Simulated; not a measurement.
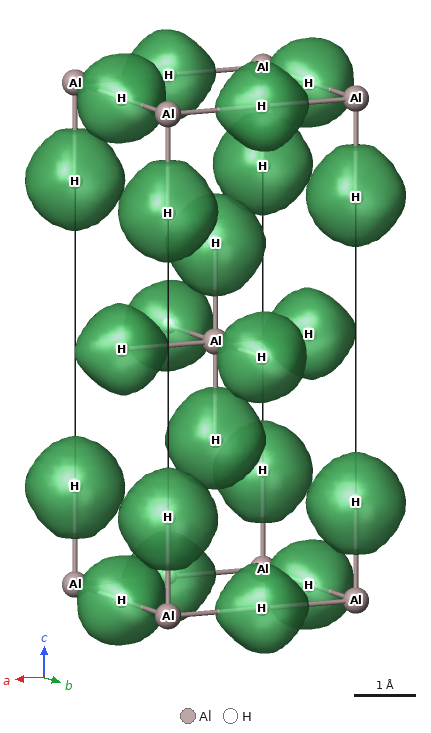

Figure 1: AlH4. Isosurface of the electron localisation function at 0.9 (green), seen at an oblique angle. Only the valence region is drawn (cores and ρ < 0.01 e/Å³ removed). Sticks mark near contacts.

Space group I4/mmm; a structure generated by program, which may or may not match a known phase; computed without spin polarisation.

Method: DFT PBE, scalar-relativistic, plane waves, PAW.

In a PAW calculation such maps are meaningful between the atoms, not at the nuclei.

```
Al H
1.0
     3.48410    0.00000    0.00000
     0.00000    3.48410    0.00000
     0.00000    0.00000    8.46508
Al H
2 8
Direct
  0.00000 0.00000 0.00000
  0.50000 0.50000 0.50000
  0.00000 0.00000 0.19678
  0.50000 0.50000 0.69678
  0.00000 0.00000 0.80322
  0.50000 0.50000 0.30322
  0.00000 0.50000 0.00000
  0.50000 0.00000 0.50000
  0.50000 0.00000 0.00000
  0.00000 0.50000 0.50000
```

Where are the electrons localised?

The ELF exceeds this value in eight regions around hydrogen nuclei, counted in one cell of 10 atoms. Any copies at cell faces, edges or corners count once.

Values along some short contacts:
Al–H (1.67 Å): the ELF peaks at about 1 in the valence shell of H, 0.5 Å from its nucleus, and is about 1 at the midpoint. Al–H (1.74 Å): the ELF climbs to about 1 towards the hydrogen.

Does the calculation give a band gap?

It is gapless in this calculation (a metal or semimetal).

Timing: the PBE cell relaxation behind this (5 atoms in its input) took 75 s (wall time) on one thread of Intel Xeon at 2.7 GHz, with a peak memory of 0.52 GiB. The command was `dft run input.yaml --threads 1 --pin off --max-ram 2560MiB --backend cpu --events-out ev --progress --plain --runs-dir out`. The host was shared, so the time is rough. The program was a development build.
